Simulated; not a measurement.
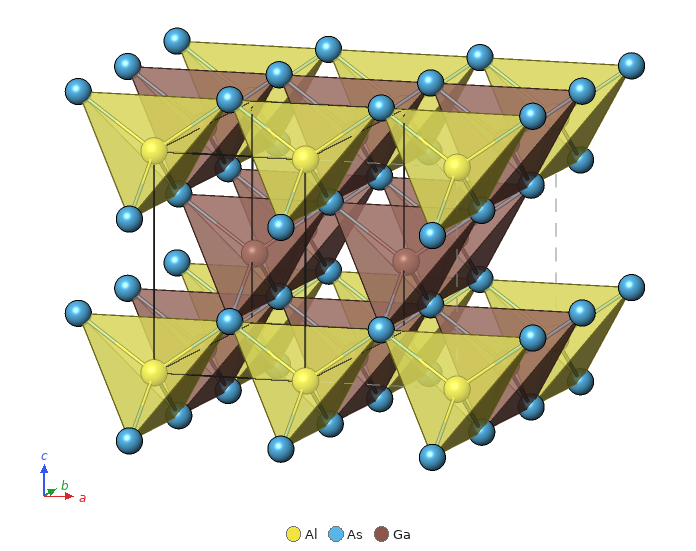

The figure gives a polyhedral picture of the atoms, viewed slightly off an axis. The solid frame is a single conventional unit cell within a 2×1×1 block. Some atoms of the next cells are drawn as well.

AlGa₃As₄, space group Pmm2 (No. 25), a = 4.01 Å, b = 8.02 Å, c = 5.66 Å, α = 90.00°, β = 90.00°, γ = 90.00°.

Run with difference of finished runs, DFT, HSE06, plane waves, PAW and these settings: wavefunction cutoff 420 eV.

How large a gap does the method give, if there is one?

Answer. A semiconductor at this level, with a gap of 1.69 eV.

Provenance: a structure type filled with these elements by a generator (whether the compound takes this form wasn't checked). Earlier steps of the study, as a rule a relaxation of our own, may have changed the cell and positions, so they can lie some per cent off the listed ones. It went into a calculation with the program.
